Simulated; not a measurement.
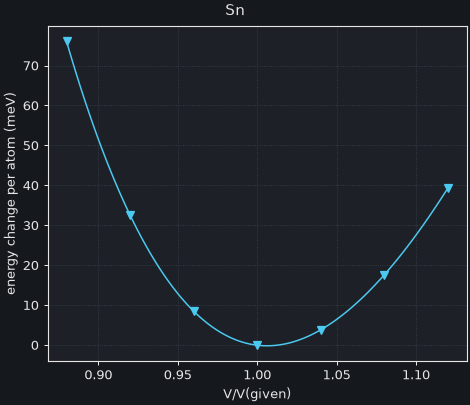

The figure shows the energy change per atom against V/V(given) for Sn, space group Im-3m (No. 229).

Structure:
```
Sn
1.0
    -1.92226    1.92226    1.92226
     1.92226   -1.92226    1.92226
     1.92226    1.92226   -1.92226
Sn
1
Cartesian
  0.0000 0.0000 0.0000
```

Method: plane-wave DFT, scalar-relativistic PAW made under PBE with cores redone for the functional, no dispersion; the given relaxed cell is scaled uniformly, energy at zero smearing counts from the unscaled cell, pressure at the given Fermi-Dirac smearing is positive in compression. Level: RPBE, no spin polarisation.

```json
{"setting": "wave cutoff", "value": "420 eV"}
{"setting": "smearing width", "value": "0.1 eV"}
{"setting": "k mesh", "value": "13×13×13"}
```

V(given) is 28.41 Å³/atom.

From this curve and the settings, what does the calculation give for the pressure at the same points?

The pressure falls from 7.78 GPa at V/V(given) 0.88 to −3.56 GPa at 1.12, and changes sign near 1.01.

```csv
V/V(given),pressure (GPa)
0.88,7.78
0.92,4.66
0.96,2.21
1.00,0.26
1.04,-1.30
1.08,-2.55
1.12,-3.56
```

Cost: 7 timed runs behind this (RPBE equation of state) took 1.4 to 2.4 s of wall time each (median 1.7 s), on 2 threads of Intel Xeon Platinum 8175M (Skylake/Cascade Lake). The hosts were shared, and the program was a development build.
